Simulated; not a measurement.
## Electronic structure of BaTiO₃ in real space

The calculation's input:

```
crystal:
  lattice:
    - [2.8173456215, 1.626595253, 4.6170016261]
    - [-2.8173456215, 1.626595253, 4.6170016261]
    - [0.0, -3.253190506, 4.6170016261]
  atoms:
    - { symbol: Ba, position: [0.7411906262, 0.7411906262, 0.7411906262] }
    - { symbol: Ba, position: [0.2411906262, 0.2411906262, 0.2411906262] }
    - { symbol: Ti, position: [0.9856640539, 0.9856640539, 0.9856640539] }
    - { symbol: Ti, position: [0.4856640539, 0.4856640539, 0.4856640539] }
    - { symbol: O, position: [0.7440106448, 0.2503079797, 0.2503276954] }
    - { symbol: O, position: [0.2503276954, 0.7440106448, 0.2503079797] }
    - { symbol: O, position: [0.2503079797, 0.2503276954, 0.7440106448] }
    - { symbol: O, position: [0.7503079797, 0.2440106448, 0.7503276954] }
    - { symbol: O, position: [0.2440106448, 0.7503276954, 0.7503079797] }
    - { symbol: O, position: [0.7503276954, 0.7503079797, 0.2440106448] }
kpoints:
  mp_grid: { grid: [6, 6, 6] }
hamiltonian:
  xc: r2scan
  dispersion: rvv10
scf:
  occupations: { method: fermi_dirac, width: 0.03 }
relax:
  f_tol: 0.01
  cell: {}
  max_steps: 120
output:
  write_density: true
  write_potential: true
  elf: true
  volumetric_format: npy
```

Launched as:

```sh
dft run input.yaml --threads 4 --pin off --max-ram 4608MiB --backend cpu --events-out ev --progress --plain --runs-dir out
```

The fields are those of the run's last geometry, not of the input's.

Space group R3m (the run itself found R3c); a cell that goes back to a database of computed crystals (as listed there, or changed since), not necessarily the ambient phase; started from the NaNbO3-161 prototype, which need not be the ambient phase; computed without spin polarisation.

Theory: DFT, r2SCAN+rVV10, plane waves, PAW.

Core electrons are frozen (PAW), and the valence fields are smoothed inside the atomic spheres.

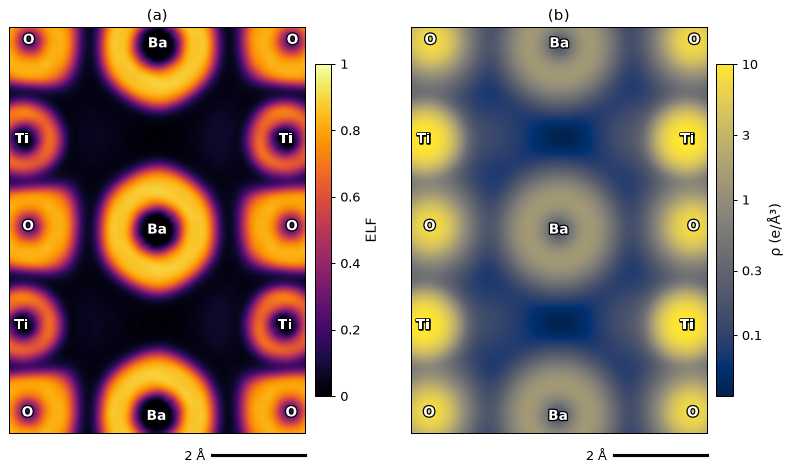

Figure 1. (a) electron localisation function; (b) valence pseudo-density on the (11̄0) plane of the calculation cell.

**What does the map show?**

The section cuts through Ba, Ti and O sites. Ti–O (1.88 Å): ρ at the midpoint is about 0.86 e/Å³; the ELF peaks at about 0.80 in the valence shell of O, 0.6 Å from its nucleus, and is about 0.25 at the midpoint; no shared electron pair shows on this line. Ba–O (2.77 Å): the density is about 0.22 e/Å³ at the midpoint, with its minimum of 0.19 e/Å³ about 1.5 Å from Ba; the ELF is about 0.15 at the midpoint; an ionic contact with no shared pair. Ti–O (2.13 Å): the density is about 0.45 e/Å³ at the midpoint; the ELF peaks at about 0.85 in the valence shell of O, 0.6 Å from its nucleus, and is about 0.15 at the midpoint: no shared electron pair shows on this line. Ba–O (2.90 Å): the density is about 0.17 e/Å³ at the midpoint; the ELF is about 0.10 at the midpoint (a largely ionic contact). Between the atoms the lowest density in this plane is 0.04 e/Å³. The features right at Ba and Ti lie inside the PAW spheres, where the map follows smoothed inner orbitals and isn't to be read closely.

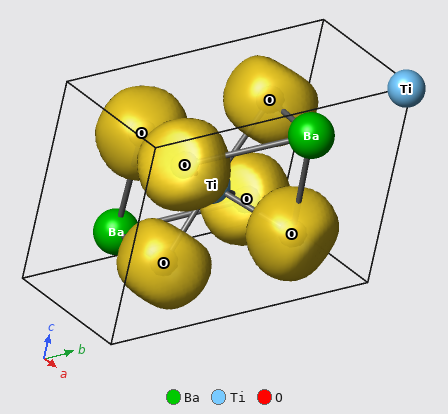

Figure 2. Isosurface of the ELF at 0.6 (yellow), seen slightly off an axis. Only the valence region is drawn (cores and ρ < 0.01 e/Å³ removed). Sticks mark near contacts.

**Describe the localisation domains.**

The surface consists of six regions wrapped around O (the valence shell of each), counted in one cell of 10 atoms. Any copies at cell faces, edges or corners count once.

**Does the calculation make it a metal, or give it a gap?**

It is gapped, with a Kohn–Sham gap of 2.7 eV at the computed k-points (the band edges may lie off the mesh, which would make the gap smaller).

Time and hardware: the r2SCAN+rVV10 relaxation behind this (10 atoms in its input) took 2.4 min on 4 threads of Arm Neoverse N1, with a peak memory of 1 GiB. The host was shared with other jobs. The program was a development build.
